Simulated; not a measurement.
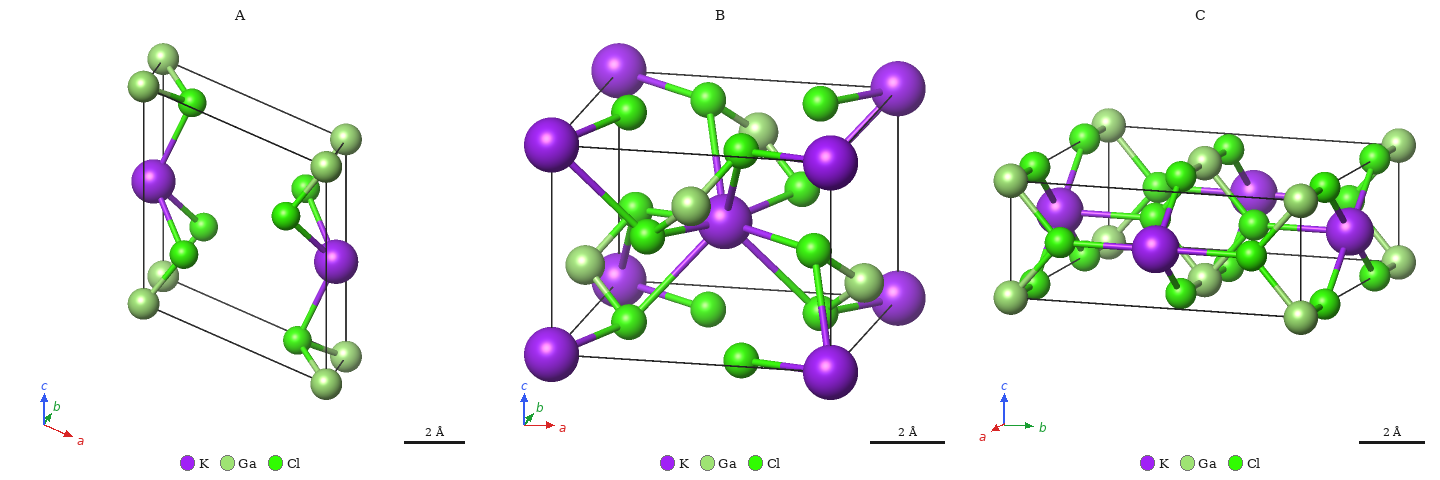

Three structures of KGaCl$_{4}$, each relaxed to rest (conventional cells in solid outline, small ones repeated, each panel with its own scale). Method: DFT, PBEsol, plane waves, PAW, without spin polarisation.

**Name the structure in each panel.**

A: 6 atoms a cell on a primitive monoclinic lattice, P2/m; B: 12 atoms a cell on a body-centred tetragonal lattice, I-4; C: 12 atoms a cell on a base-centred orthorhombic lattice, Cmmm.

**Which of these is lowest in energy, and how far above it do the others lie?**

B, then A (+122 meV/atom) and C (+147 meV/atom), energies at zero smearing.

**Collect the results in a table.**

| panel | structure | E − E(lowest) (meV/atom) | volume (Å³/atom) | gap (eV) |
| --- | --- | --- | --- | --- |
| B | I-4 | 0 | 29.7 | 4.57 |
| A | P2/m | 122 | 29.3 | 3.03 |
| C | Cmmm | 147 | 27.3 | 2.59 |

Some of these may be structure types tried for this composition rather than known phases, and the most stable form need not be among them. Gaps are taken on the k-mesh, the band path or extra points of each run.

Cost: 3 timed runs behind this (PBEsol relaxation; inputs of 6 atoms) took 39 s to 3 min of wall time each, on 2 threads of AMD EPYC 7R13 (Zen 3). Launch command: `dft run input.yaml --threads 2 --pin off --max-ram 29491MiB --backend cpu --events-out ev --progress --plain --runs-dir out`. The hosts were shared, so the times are rough. The program was a development build.
